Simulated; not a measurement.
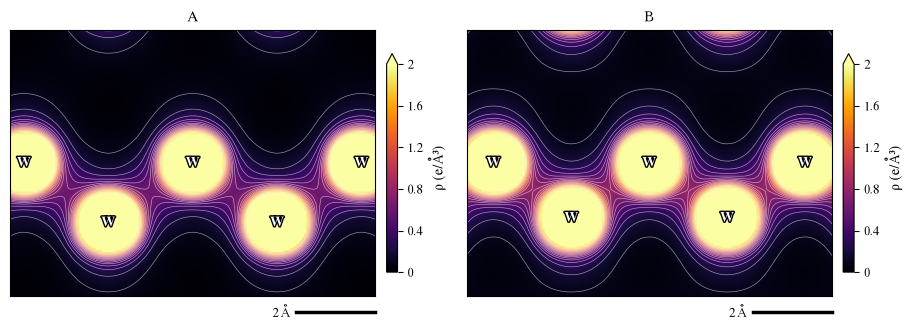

W. The valence pseudo-density of two cells that differ in size, on the (011̄) plane of each (indices in the axes of the calculation cell), at one length scale and on one colour scale; one has 21.4 and the other 27.2 Å³ an atom.

Computed with DFT, r2SCAN, plane waves (500 eV) with PAW, scalar-relativistic.

The density is the valence pseudo-density of a PAW calculation; it isn't the true density close to the nuclei.

The larger cell:

```
W
1.0
     0.00000    3.00730    3.00730
     3.00730    0.00000    3.00730
     3.00730    3.00730    0.00000
W
2
Direct
  0.12500 0.12500 0.12500
  0.87500 0.87500 0.87500
```

The smaller cell: a = 3.924 Å, b = 3.924 Å, c = 3.924 Å, α = 60.00°, β = 60.00°, γ = 60.00°.

Which panel shows the smaller cell, and what does the compression change?

Panel B is the smaller cell, by 21 % in volume. From the larger cell to the smaller, the shortest W–W contact goes from 2.60 to 2.40 Å, and the density at its midpoint from 0.62 to 0.8 e/Å³, the ELF there from 0.60 to 0.45; the pressure goes from −11 to 20 GPa.

Time and hardware: of two timed runs behind this (r2SCAN equation of state; inputs of 2 atoms), the shorter took 8.5 s of wall time and the longer 15 s, on one thread of Intel Xeon Platinum 8259CL (Skylake/Cascade Lake). The hosts were shared, so the times are rough. The program was a development build.
